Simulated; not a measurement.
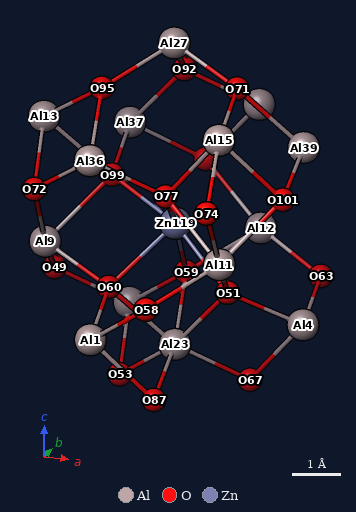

Starting structure of a defect cell of composition Al47O71Zn (cell charge −1). Style: ball-and-stick. Shown: the atoms within 4.2 Å of the atom that moves most (axes of the cell of the calculation (origin shifted)), slightly off an axis.

All numbers below come from DFT, PBEsol, PAW, plane waves.

(plane-wave cutoff 420 eV; k-point mesh 1 × 1 × 1; mesh shifted by (0.25, 0.25, 0.25); no spin polarisation; atoms relaxed in a fixed cell; force threshold 0.03 eV/Å; at most 80 steps)

```xyz
119
Lattice="9.5479 0.0000 0.0000 -4.7739 8.2687 0.0000 0.0000 0.0000 13.0136" Properties=species:S:1:pos:R:3 pbc="T T T"
Al    2.3673    1.3911    2.4052
Al   -0.0065    5.4811    2.4202
Al    7.1997    1.4309    2.4304
Al    4.7805    5.4865    2.4597
Al    0.0074    2.7448    0.2415
Al   -2.4097    6.9098    0.2570
Al    4.7934    2.7440    0.2376
Al    2.3713    6.9197    0.2521
Al    0.0018    2.7192    4.0854
Al   -2.4027    6.9214    4.0687
Al    4.7683    2.7607    4.0971
Al    2.4107    6.9197    4.0865
Al   -0.0369    2.7269    6.7523
Al   -2.4041    6.9253    6.7397
Al    4.7813    2.7309    6.7618
Al    2.4017    6.8767    6.7346
Al    0.0152    0.0131    4.5857
Al    7.1225    4.1102    4.5824
Al   -0.0370    8.2565    4.5575
Al    4.7738    8.2495    1.9012
Al    7.1561    4.1106    1.9414
Al   -0.0091    8.2450    1.9332
Al    2.4000    4.1175    1.9576
Al    0.0204    0.0030    8.4234
Al    7.1497    4.1195    8.4616
Al    0.0082    8.2567    8.4430
Al    2.3984    4.1014    8.4081
Al    9.5200    0.0017   11.1052
Al   -2.3679    4.1256   11.0747
Al    0.0110    8.2595   11.0625
Al    2.3837    4.1559   11.0942
Al    2.3718    1.3926    8.9190
Al    0.0174    5.5390    8.9286
Al    7.1502    1.3598    8.9338
Al    4.7729    5.5020    8.9208
Al    2.3837    1.3589    6.2432
Al   -0.0079    5.5070    6.2698
Al    7.1762    1.4013    6.2726
Al    4.7929    5.4942    6.2527
Al    2.3594    1.3852   12.7870
Al   -0.0041    5.4829   12.7782
Al    7.1651    1.4206   12.7349
Al    4.7784    5.5264   12.7574
Al    0.0344    2.7567   10.6213
Al   -2.3666    6.8867   10.5926
Al    4.8089    2.7433   10.6146
Al    2.3984    6.9031   10.6208
O    -3.3465    8.2671    3.2031
O    -0.9080    4.1030    3.2504
O     1.4709    8.2068    3.2459
O     3.8509    4.1191    3.2240
O     3.1243    0.0964    1.0715
O     0.7425    4.2767    1.1178
O     7.8825    0.1322    1.1305
O     5.4701    4.2351    1.0953
O     8.8078    1.2799    3.2406
O    -3.1136    5.4208    3.2471
O     4.0396    1.2181    3.2556
O     1.6350    5.3915    3.2635
O     1.6183    2.8780    3.2628
O    -0.7535    6.9956    3.2472
O     6.4564    2.8594    3.2505
O     4.0177    6.9706    3.2288
O     0.9278    1.3516    1.0856
O    -1.4638    5.5310    1.1099
O     5.6964    1.3562    1.0560
O     3.2791    5.5342    1.1136
O     1.6494    0.0860    7.5624
O    -0.7150    4.2408    7.5953
O     6.4232    0.1436    7.6221
O     4.0197    4.2365    7.5931
O     0.7327    1.4929    5.4401
O    -1.6523    5.6438    5.3988
O     5.4838    1.4925    5.4329
O    -1.4714    2.7406    5.4140
O    -3.8411    6.8935    5.4512
O     3.2985    2.7502    5.3969
O     0.8895    6.9087    5.4013
O    -0.7569    1.5131   11.9245
O    -3.1106    5.6490   11.8942
O     4.0449    1.4998   11.9427
O     1.6575    5.6526   11.9513
O     7.8461    2.8600    9.7953
O    -4.0352    7.0153    9.7658
O     3.1699    2.8492    9.7644
O     0.7130    7.0239    9.7800
O     3.1178    2.5775    1.0490
O     0.7221    6.7912    1.0800
O     7.8715    2.6378    1.1145
O     5.4931    6.8131    1.0986
O     3.8742    1.3841    7.5659
O     1.4633    5.5424    7.5594
O     8.6837    1.3839    7.5738
O     6.2227    5.5253    7.5777
O     1.6368    2.6297    7.5559
O    -0.7272    6.7673    7.6213
O     6.4063    2.6390    7.5768
O     4.0332    6.7872    7.5790
O     0.7462    4.0242    5.4206
O    -1.6420    8.1691    5.3863
O     5.4650    4.0099    5.3999
O     3.1322    8.1856    5.4506
O     1.4617    2.8024   11.9011
O    -0.9022    6.8647   11.9408
O     6.1992    2.7760   11.9674
O     3.8229    6.8776   11.9587
O     3.3192    0.0180    9.7472
O     0.9367    4.1389    9.7543
O     8.0751    0.0201    9.7708
O     5.6912    4.1207    9.7161
O     0.7056    1.2298    9.7783
O    -1.6448    5.4163    9.7790
O     5.4903    1.2616    9.7412
O     3.1142    5.4185    9.7663
O    -0.7827    4.0048   11.9171
O    -3.1054    8.1064   11.8922
O     4.0835    4.0496   11.9519
O     1.6174    8.1942   11.9203
Zn    2.3988    4.1370    4.5451
```

Where does the relaxation end?

After 9 geometry steps the energy has fallen by 3.871 eV per cell of the calculation. The largest force component goes from 3.1 to 0.017 eV/Å. The atom that moves furthest is Zn119 (0.73 Å along [1 1 1]). By element the largest moves are Zn 0.73 Å, O 0.13 Å, Al 0.13 Å. The cell stays as it was. Among the contacts that change: O60–Zn119 1.959 → 2.801 Å, O59–Zn119 1.949 → 2.352 Å, O51–Zn119 1.963 → 2.321 Å, O99–Zn119 1.874 → 2.057 Å. Near contacts open: O60–Zn119 (1.96 → 2.80 Å). Bond angles that change, for instance: O51–Zn119–O99 165.1° → 128.1°, O59–Zn119–O77 166.1° → 131.3°, Al15–O77–Zn119 132.3° → 112.4°.

The end point in the same view:

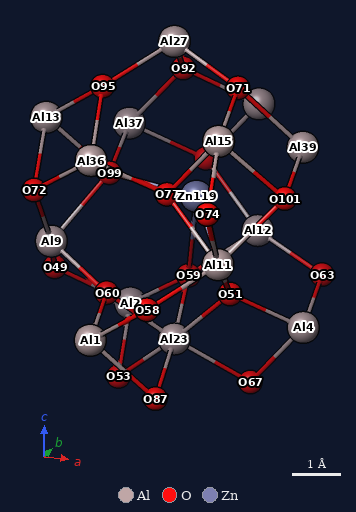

Limits of the set-up: the cell is charged, on a uniform background, and energies carry no finite-size correction.

Cost: the PBEsol relaxation behind this (119 atoms in its input) took 16 s of wall time on one NVIDIA GB300 GPU, with 8 threads of Arm Neoverse V2. The command was `dft run in.yaml --threads 8 --pin off --max-ram 118750MiB --runs-dir r --events-out ev --progress --plain --backend cuda --devices 0,`. The host was shared, and the program was a development build.
